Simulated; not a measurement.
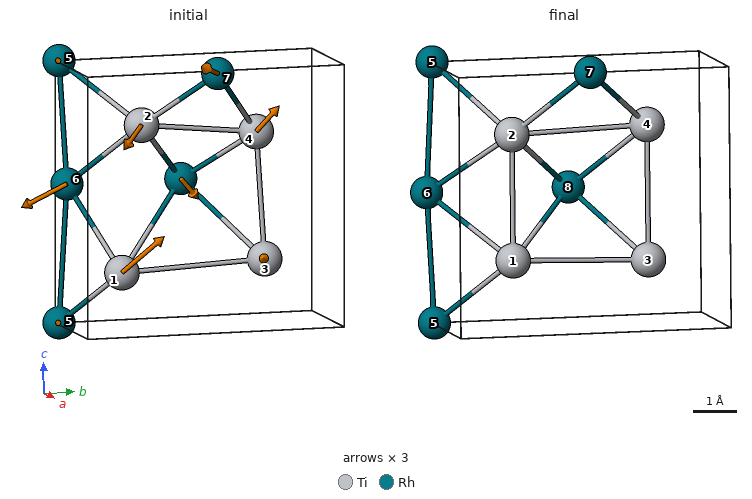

The structure of solid TiRh (a generated structure, set up in P1) (coarse preliminary run) before (left) and after (right) a relaxation, at one scale. The orange arrows give the displacements (the part carried along by the change of the cell is left out), 3 times their true length.

A ball-and-stick model of the cell of the calculation, seen slightly off an axis.

Method: DFT PBE, scalar-relativistic, plane waves, PAW. (plane-wave cutoff 420 eV; k-point mesh 8 × 4 × 4; occupations gaussian; smearing width 0.2 eV; no spin polarisation; cell and atoms relaxed; force threshold 0.025 eV/Å; at most 60 steps)

What changed between the two?

The run was cut off at its time limit before it had confirmed the relaxation, so the last structure need not be the relaxed one. Ti1 moves most relative to the cell: 0.45 Å along [1 1 1]. By element the largest moves are Ti 0.45 Å, Rh 0.44 Å. The drawn cell changes as follows: a 3.113 → 3.011 Å (−3.3 %), b 6.136 → 6.484 Å (+5.7 %), c 6.171 → 6.145 Å (−0.4 %), α 88.9° → 90.0°, β 90.1° → 89.9°, γ 88.3° → 90.0°; the volume changes by +1.9 %. Near-neighbour distances that change, for instance: Rh6–Rh8 2.763 → 3.398 Å, Ti1–Ti2 3.521 → 2.968 Å, Ti1–Ti3 2.732 → 3.242 Å, Ti3–Rh6 3.167 → 2.669 Å. The space group stays P1 (No. 1). Over 4 geometry steps the energy falls by 1.986 eV per cell of the calculation. The largest force component goes from 2.9 to 0.23 eV/Å. The pressure goes from 14.11 to 0.22 GPa. The run took 8.7 min on 1 thread of Intel(R) Xeon(R) Processor @ 2.50GHz (Skylake/Cascade Lake), with other jobs on the host, peak memory 0.69 GiB.
